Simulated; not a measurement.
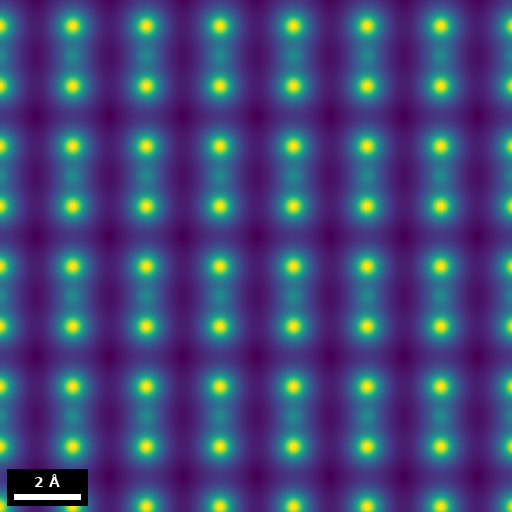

Map of the projected electrostatic potential of a crystal. Computed as the sum of neutral-atom potentials (tabulated electron scattering factors, B = 0.5 Å²) projected along the beam and smoothed by 0.25 Å; brighter is more positive. The display is stretched by a gamma of 0.6; percentages refer to the linear signal.

**What two-dimensional lattice does the image show, and how large is its cell?**

The pattern repeats on a rectangular net of 2.2 × 3.6 Å.

**What is the plane group of the image?**

p2mm: mirror lines in two perpendicular directions, with twofold points where they cross.

**How many columns does the smallest repeating cell hold, and how many levels of brightness?**

3 columns in the primitive cell of 8.0 Å², with 2 levels of brightness (about 100, 30 % of the brightest, counted from the darkest point).

The crystal is In₂O (Fm-3m, No. 225) seen along [211]. Atomic positions: the geometry relaxed with the program, DFT PBEsol, scalar-relativistic, plane waves, PAW; the starting structure was generated, so it need not be a known form of this composition.

Timing: a run of the PBEsol cell relaxation behind this (3 atoms in its input) took 5.9 s (wall time) on 2 threads of Intel Xeon 6975P-C (Granite Rapids), with a peak memory of 0.45 GiB. The host was shared with other jobs. The program was a development build.
